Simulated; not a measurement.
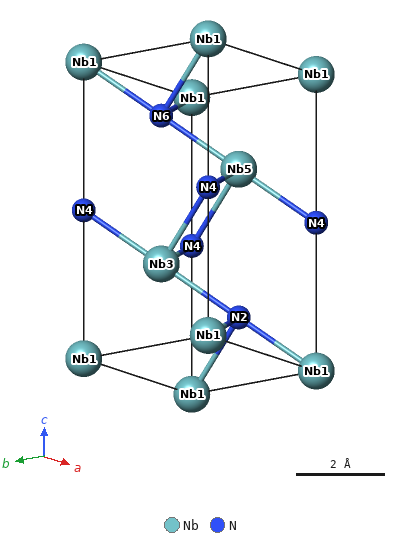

*The input geometry (ball-and-stick view of the cell of the calculation, seen at an oblique angle; atoms are numbered from 1 in the order of the input).*

Near neighbours in the crystal (not all of them lie inside the picture): Nb has 6 N at 2.19 Å; N has 6 Nb at 2.19 Å.

# Single-point calculation, with input and output: NbN

System: NbN (R-3m, 6 atoms in the cell).
Method: DFT PBEsol, scalar-relativistic, plane waves, PAW, no spin polarisation.

The structure was built on a prototype by a generator; it need not be a known phase. It belongs to a series of runs on one base structure; here: the reference on a denser mesh. Figures and captions count atoms from 1; the log counts them from 0 in places.

**Log**
```
Engine: dft, x86_64-unknown-linux-gnu
Pseudopotentials: kind: paw
Pseudopotential: Nb, paw, valence charge 13, recommended cutoff 420 eV (normal), Nb.paw
Pseudopotential: N, paw, valence charge 5, recommended cutoff 420 eV (normal), N.paw
Functional definition: PBEsol
  exchange = pbesol_x
  correlation = pbesol_c
Crystal: 6 atoms, lattice volume = 63.038 Å³
Basis set: ecut = 420 eV, 1249 PW (Γ), exchange–correlation on 48×48×108 points (8 copies of the dense FFT grid, shifted against one another)
Bands: 33, of which v1, the nominal top of the filled ones, is band 27 counted from 1 (26 counted from 0)
Symmetry: 36 space group operations
Space group: R-3m (ITA 166), of the structure as read, at distance tolerance 4.0e-5 Å
k-points: 521 of 5292
Non-local potential: Nb, projectors of the file, l = 0: 3, l = 1: 2, l = 2: 2, l = 3: 1
Non-local potential: N, projectors of the file, l = 0: 2, l = 1: 2, l = 2: 1
PAW form: soft (Blöchl's): semilocal exchange-correlation on the pseudo side does not see the compensation charge
PAW frozen core: Nb, regenerated for the run's functional, and the local potential with it (the file was generated under x = pbe(κ = 0.804, μ = 0.2195149727645171), c = pbe(β = 0.06672455060314922))
PAW frozen core: N, regenerated for the run's functional, and the local potential with it (the file was generated under x = pbe(κ = 0.804, μ = 0.2195149727645171), c = pbe(β = 0.06672455060314922))
PAW one-centre angular grid: Nb, 590 points (default); XC on 64 Gauss nodes
PAW one-centre angular grid: N, 110 points (default); XC on 64 Gauss nodes
Initial density: superposition of atomic densities (neutral atoms: chi_scale 0, normalization atom), corrected by the library's trained network
Initial wavefunctions: pseudopotential atomic-orbital guess
Functional: x = pbesol(κ = 0.804, μ = 0.12345679012345678), c = pbesol(β = 0.046)
SCF iter   1: F=—  HF=-14628.781249 eV  |F-HF|=—  |Δ(HF+E_count)|=         —  Δρ=1.19e-2  dr2=8.50e-2  ethr=1.77e-3  ⟨swp⟩=5.0  Hψ=67427  notcnv=0
preconditioner: auto → Kerker (q_TF=auto, 2.659 Å⁻¹)  [metal: Δε(μ)=0.001 eV  Ē_g=8.832 eV  σ=0.100 eV  W_gap=0.01  n_scr=24 (ndim 8)  ℏωp=25.6 eV  f_vac=0.000  D(μ)=2.79/eV (n_scr^D=24)]
SCF iter   2: F=—  HF=-14628.761836 eV  |F-HF|=—  |Δ(HF+E_count)|=   1.94e-2  Δρ=4.26e-3  dr2=1.10e-2  ethr=1.57e-4  ⟨swp⟩=1.6  Hψ=23338  notcnv=0  defer=5
SCF iter   3: F=—  HF=-14628.759029 eV  |F-HF|=—  |Δ(HF+E_count)|=   2.81e-3  Δρ=1.04e-3  dr2=5.01e-4  ethr=2.03e-5  ⟨swp⟩=2.0  Hψ=24006  notcnv=0  defer=8
SCF iter   4: F=—  HF=-14628.758915 eV  |F-HF|=—  |Δ(HF+E_count)|=   1.14e-4  Δρ=1.85e-4  dr2=1.25e-5  ethr=9.27e-7  ⟨swp⟩=2.5  Hψ=27914  notcnv=0  defer=8
SCF iter   5: F=—  HF=-14628.758946 eV  |F-HF|=—  |Δ(HF+E_count)|=   3.08e-5  Δρ=3.37e-5  dr2=6.27e-7  ethr=2.32e-8  ⟨swp⟩=2.0  Hψ=24247  notcnv=0  defer=8
SCF iter   6: F=-14628.758946 eV  HF=-14628.758946 eV  |F-HF|=1.36e-9  |Δ(HF+E_count)|=   7.28e-8  Δρ=4.65e-6  dr2=7.90e-9  ethr=1.85e-10  ⟨swp⟩=7.1  Hψ=64899  notcnv=0
SCF 1 converged in 6 iterations: F = -14628.758946 eV  dr2 = 7.90e-9
  greatest PAW one-centre occupation: 0.998 electrons in one spin orbital (limit 2), on the Nb atom at site 4 (counted from 0), in its partial waves of l = 0
```

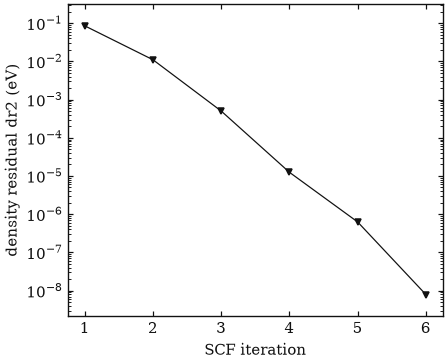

*Convergence of the self-consistent field: density residual dr2 against the SCF iteration.*

The residual falls at every step.

```
SCF converged after 6 iterations
Free energy (F): -14628.758946 eV
Harris-Foulkes:  -14628.758946 eV  (|F-HF|=1.36e-9)
Internal energy: -14628.745103 eV  (E = F + TS)
E sigma→0 (E₀):  -14628.752024 eV
Entropy (-TS):   -0.013842 eV (-2.307 meV/atom)
Fermi energy:    20.667549 eV
--- Per-component energies (eV) ---
  E_band       = -24.816615
  E_kinetic    = 1586.382843
  E_local      = -2149.510032  (includes V_loc(G=0)·N_el)
  E_nonlocal   = 496.690864
  E_hartree    = 647.845797
  E_xc         = -707.367355
  E_vxc        = -872.843151  (∫ρ·V_xc dr)
  E_paw        = -9419.006619  (= ΣΔE_a)
  E_vpaw       = -381.229914  (= ΣTr[D̂ρ^β])
  E_aug_tail   = 0.000289  (compensation charges beyond the density's cutoff)
  E_ewald      = -5084.431314
  E_core_change = 0.650423  (= ΣΔE_core)
  E_smearing   = -0.013842  (= −TS)
  E_closure    = 0.000000  (closes the sum)
  Σ components = -14628.758946   (vs F -14628.758946, Δ=0.00e0)
--- Forces (eV/Å), atoms counted from 1 ---
  atom   1  Nb     0.00000000     0.00000000     0.00000000
  atom   2  N      0.00000000    -0.00000000    -0.00000000
  atom   3  Nb     0.00000000    -0.00000000     0.00000000
  atom   4  N      0.00000000     0.00000000     0.00000000
  atom   5  Nb    -0.00000000    -0.00000000     0.00000000
  atom   6  N      0.00000000     0.00000000     0.00000000
  max |Σ_I F_I| component: 1.09e-26 eV/Å
--- Stress (GPa, compression-positive) ---
       -0.453407       0.000000      -0.000000
        0.000000      -0.453407      -0.000000
       -0.000000      -0.000000       0.709317
  P = ⅓ Tr σ = -0.0658 GPa (-0.658 kbar)
--- Band table (eV; the first three rows and the last of 521) ---
  k-point 0: bands = ["-35.5917", "-35.4822", "-35.4822", "-12.1224", "-12.1224", "-11.3519", "-11.3519", "-11.3519", "-11.3519", "-11.2782", "-11.2782", "-11.2674", "3.0435", "4.9188", "4.9188", "12.6016", "12.6016", "14.0632", "14.0632", "14.0632", "14.0632", "17.3071", "17.3071", "17.3305", "18.5961", "18.5961", "18.6579", "20.5030", "20.5030", "20.9816", "20.9816", "21.0761", "21.0761"]
  k-point 1: bands = ["-35.5906", "-35.4939", "-35.4717", "-12.1980", "-12.0378", "-11.3588", "-11.3588", "-11.3442", "-11.3442", "-11.2790", "-11.2790", "-11.2767", "3.0612", "4.7009", "5.1237", "12.2674", "12.9740", "13.8893", "13.8893", "14.2673", "14.2673", "17.2190", "17.2214", "17.2214", "18.6311", "18.6311", "18.7234", "20.5923", "20.5923", "20.6741", "20.7702", "20.7702", "21.3160"]
  k-point 2: bands = ["-35.5873", "-35.5063", "-35.4625", "-12.2626", "-11.9463", "-11.3648", "-11.3648", "-11.3360", "-11.3360", "-11.3043", "-11.2812", "-11.2812", "3.1141", "4.4768", "5.3083", "11.9781", "13.3784", "13.7459", "13.7459", "14.4997", "14.4997", "16.9361", "16.9985", "16.9985", "18.7205", "18.7205", "18.8730", "20.3965", "20.4641", "20.4641", "20.8409", "20.8409", "21.6433"]
  k-point 520: bands = ["-35.4127", "-35.4127", "-35.4127", "-12.0936", "-12.0936", "-12.0936", "-11.7804", "-11.7804", "-11.7804", "-11.5364", "-11.5364", "-11.5364", "4.6968", "4.6968", "4.6968", "13.1429", "13.1429", "13.1429", "14.4156", "14.4156", "14.4156", "14.4370", "14.4370", "14.4370", "20.5951", "20.5951", "20.5951", "20.8671", "20.8671", "20.8671", "23.2378", "23.2378", "23.2378"]
```

This output came from the following input.

**Input**
```yaml
crystal:
  lattice:
    - [3.1018310115, 0.0, 0.0]
    - [-1.5509155058, 2.6862644542, 0.0]
    - [0.0, 0.0, 7.5654570882]
  atoms:
    - { symbol: Nb, position: [0.0, 0.0, 0.0] }
    - { symbol: "N", position: [0.6666666667, 0.3333333333, 0.1666666667] }
    - { symbol: Nb, position: [0.3333333333, 0.6666666667, 0.3333333333] }
    - { symbol: "N", position: [0.0, 0.0, 0.5] }
    - { symbol: Nb, position: [0.6666666667, 0.3333333333, 0.6666666667] }
    - { symbol: "N", position: [0.3333333333, 0.6666666667, 0.8333333333] }
basis:
  ecutwfc: 420
kpoints:
  mp_grid: { grid: [21, 21, 12] }
hamiltonian:
  xc: pbesol
scf:
  occupations: { method: gaussian, width: 0.1 }
output:
  forces: true
  stress: true
  eigenvalues: true
```

Launched with:
```bash
dft run input.yaml --threads 1 --pin off --max-ram 2560MiB --backend cpu --events-out ev --progress --plain --runs-dir out
```

**Results in brief**

| quantity | value |
| --- | --- |
| outcome | converged |
| space group (tolerance 0.01 Å) | R-3m (166) |
| electrons treated | 54 |
| free energy | −14628.7589 eV |
| Fermi energy | 20.668 eV |
| gap on the k-point mesh | none (metallic) |
| pressure | −0.07 GPa |
| largest force (length of the vector) | under 0.001 eV/Å |
| hardware | 1 thread of Intel Xeon @ 2.50GHz (Skylake/Cascade Lake), 189 GiB of memory available, shared host |
| wall time | 1.9 min |
| peak memory | 0.95 GiB |
